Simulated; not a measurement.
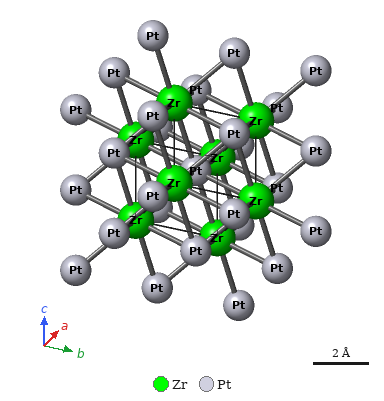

Ball-and-stick drawing of the structure, looking from a general direction. The lines enclose the simulation cell; boundary atoms appear with their images. Atoms of adjacent cells appear where they bond to atoms in the box.

The calculation's input:
```yaml
crystal:
  lattice:
    - [3.3099972314, 0.0, 0.0]
    - [0.0, 3.3099972314, 0.0]
    - [0.0, 0.0, 3.3099972314]
  atoms:
    - { symbol: Zr, position: [0.0, 0.0, 0.0] }
    - { symbol: Pt, position: [0.5, 0.5, 0.5] }
basis:
  ecutwfc: 420
  ecutrho_ratio: 4
kpoints:
  mp_grid: { grid: [10, 10, 10] }
hamiltonian:
  xc: pbe
scf:
  occupations: { method: gaussian, width: 0.05 }
output:
  forces: true
  stress: true
  eigenvalues: true
```
Run as:
```sh
dft run input.yaml --threads 4 --pin off --max-ram 9216MiB --backend cpu --events-out ev --progress --plain --runs-dir out
```

Run with DFT PBE, scalar-relativistic, plane waves, PAW and these settings: a plane-wave cutoff of 420 eV, a 10×10×10 k-point grid, Gaussian smearing of 0.05 eV, no spin polarisation.

**Metal or not?**

No gap: in this calculation bands cross the Fermi level.

**State the hydrostatic pressure.**

The computed pressure is 7.3 GPa (compressed: it would expand).

Provenance: a structure type known for this compound. Earlier steps of the study, as a rule a relaxation of our own, may have changed the cell and positions, so they can lie some per cent off the listed ones. An electronic-structure calculation with the program was run on it.

At this level of theory the run's own cell isn't at rest (compressed, at 7 GPa), so its distances can differ from those at equilibrium, the more so the softer the solid.

The PBE single point behind this (2 atoms in its input) took 0.71 s (wall time) on 4 threads of AMD EPYC 7R43 (Zen 3), with a peak memory of 0.4 GiB. The host was shared, and the program was a development build.
